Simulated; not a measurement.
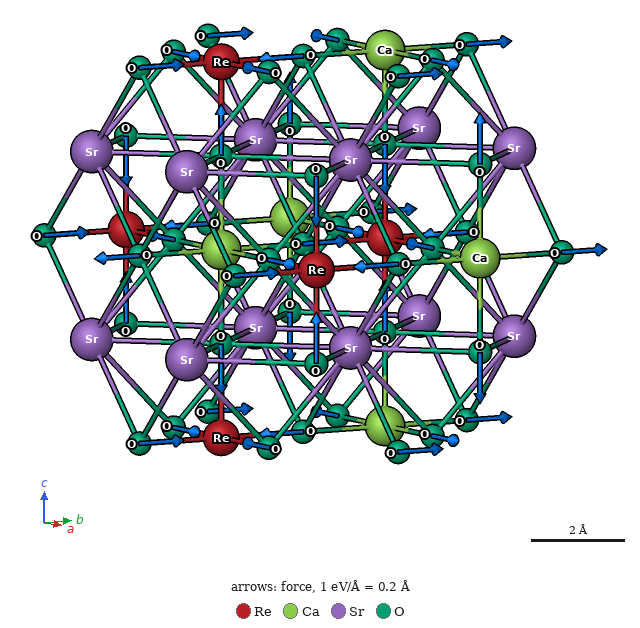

Starting geometry of crystalline Sr$_{2}$CaReO$_{6}$ (a generated structure, set up in Fm-3m) with the computed forces as blue arrows. The picture is a ball-and-stick view of the atoms within 5.8 Å of the atom that moves most (axes of the conventional cell (4 times the calculation's cell)), seen from a free direction. Lengths and directions refer to the drawn axes.

The start is a swapped structure.

Computed with an electronic-structure code, DFT, PAW plane waves, r2SCAN.

Input
```yaml
crystal:
  lattice:
    - [0.0, 4.084382, 4.084382]
    - [4.084382, 0.0, 4.084382]
    - [4.084382, 4.084382, 0.0]
  atoms:
    - { symbol: Re, position: [0.0, 0.0, 0.0] }
    - { symbol: Ca, position: [0.5, 0.5, 0.5] }
    - { symbol: Sr, position: [0.25, 0.25, 0.25] }
    - { symbol: Sr, position: [0.75, 0.75, 0.75] }
    - { symbol: O, position: [0.75, 0.25, 0.25] }
    - { symbol: O, position: [0.25, 0.75, 0.25] }
    - { symbol: O, position: [0.25, 0.75, 0.75] }
    - { symbol: O, position: [0.75, 0.25, 0.75] }
    - { symbol: O, position: [0.25, 0.25, 0.75] }
    - { symbol: O, position: [0.75, 0.75, 0.25] }
  symmetry: { tolerance: 0.0003 }
kpoints:
  mp_grid: { grid: [7, 7, 7], shift: [0, 0, 0] }
magnetization:
  spin_polarized: false
scf:
  occupations: { method: fermi_dirac, width: 0.136 }
  lower_state_search: "off"
hamiltonian:
  pseudopotentials: { kind: paw }
  xc: r2scan
basis:
  ecutwfc: 500
  fft_grid_basis: typed
relax:
  max_steps: 60
  cell: { p_target: 0.0 }
  f_tol: 0.03
output:
  forces: true
  stress: true
  eigenvalues: true
  bader: true
  populations: true
  elf: true
  write_potential: true
  volumetric_format: npy
  dos:
    e_range: [-12, 8]
    de: 0.05
    projected: { site_lists: { Ca: [Ca], O: [O], Re: [Re], Sr: [Sr] } }
  write_density: true
checkpoint:
  read: saved_state
```

Launched with:
```bash
dft run input.yaml --threads 2 --pin off --max-ram 3584MiB --backend cpu --events-out ev --progress --plain --runs-dir out
```

Q: What follows when this structure is relaxed?

A: It isn't relaxed: the largest force vector, on O atoms, is 5.74 eV/Å. The atoms end up moving mostly along the starting forces (cosine between the two patterns 1.00). The largest moves relative to the cell, 0.16 Å, are those of O5, O6, O7, O8, O9 and O10. O8 goes along +b. Sr and Re and Ca stay in place. Cell: a = b = c 8.169 → 8.228 Å (+0.7 %). Volume +2.2 %. Some distances before and after: Ca2–O10 2.042 → 2.213 Å, Re1–O10 2.042 → 1.901 Å, Ca2–Sr3 3.537 → 3.563 Å, Sr3–O10 2.888 → 2.913 Å. Bond angles that change, for instance: Sr3–O5–Sr3 180.0° → 173.8°, Ca2–O5–Sr3 90.0° → 86.9°, Re1–O5–Sr3 90.0° → 93.1°. The space group stays Fm-3m (No. 225). Over 4 accepted moves (5 points after the start) the energy falls by 2.720 eV per cell of the calculation. The largest force component goes from 5.7 to 0.001 eV/Å. The pressure goes from −3.42 to 0.01 GPa. The SCF was repeated once at an unchanged geometry on a basis and grid sized afresh for the cell, which shifted the energy by 1.2 meV per cell of the calculation at most. The run took 83 s on 2 threads of Arm Neoverse V2 (shared host), peak memory 0.92 GiB.

Limits of the set-up: an odd number of electrons was run without spin polarisation, which fails if the electron would localise.
